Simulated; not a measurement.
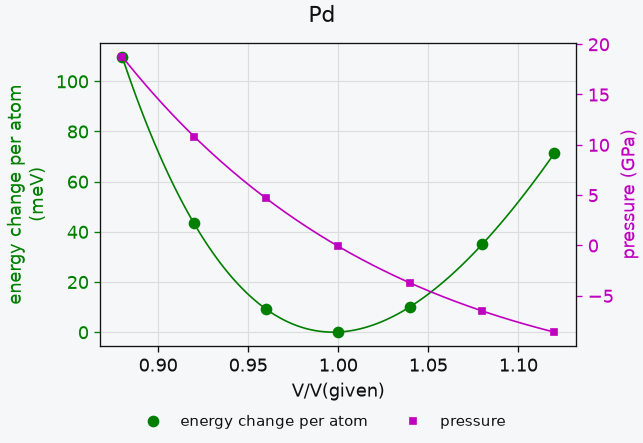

Computed with an electronic-structure code: plane-wave DFT, scalar-relativistic PAW made under PBE with cores redone for the functional, no dispersion; the given relaxed cell is scaled uniformly, energy at zero smearing counts from the unscaled cell, pressure at the given Fermi-Dirac smearing is positive in compression. Level: RPBE, no spin polarisation.

```csv
setting,value
wave cutoff,420 eV
smearing width,0.1 eV
k mesh,13×13×13
```

Structure:
```yaml
crystal:
  lattice:
    - [2.64438, 0.00000, 0.00000]
    - [0.00000, 2.64438, 0.00000]
    - [0.00000, 0.00000, 2.64438]
  atoms:
    - { symbol: Pd, position: [0.00000, 0.00000, 0.00000] }
```

**Figure.** Energy change per atom and pressure against V/V(given) for Pd, space group Pm-3m (No. 221).

V(given) is 18.49 Å³/atom.

A third-order Birch–Murnaghan fit gives V0 = 18.44 Å³/atom, B0 = 105 GPa and B′ = 5.5. The energy change per atom is 110 meV at V/V(given) 0.88 and 71 meV at 1.12; the lowest computed point is at V/V(given) 1.00 (0 meV), and no other minimum shows. The pressure falls from 18.77 GPa at V/V(given) 0.88 to −8.62 GPa at 1.12, and changes sign near 1.00.

Cost: 7 timed runs behind this (RPBE equation of state) took 1 to 1.5 s of wall time each (median 1.2 s), on 2 threads of Intel Xeon Platinum 8259CL (Skylake/Cascade Lake). Launch command: `dft run input.yaml --threads 2 --pin off --max-ram 5120MiB --backend cpu --events-out ev --progress --plain --runs-dir out`. The hosts were shared with other jobs. The program was a development build.
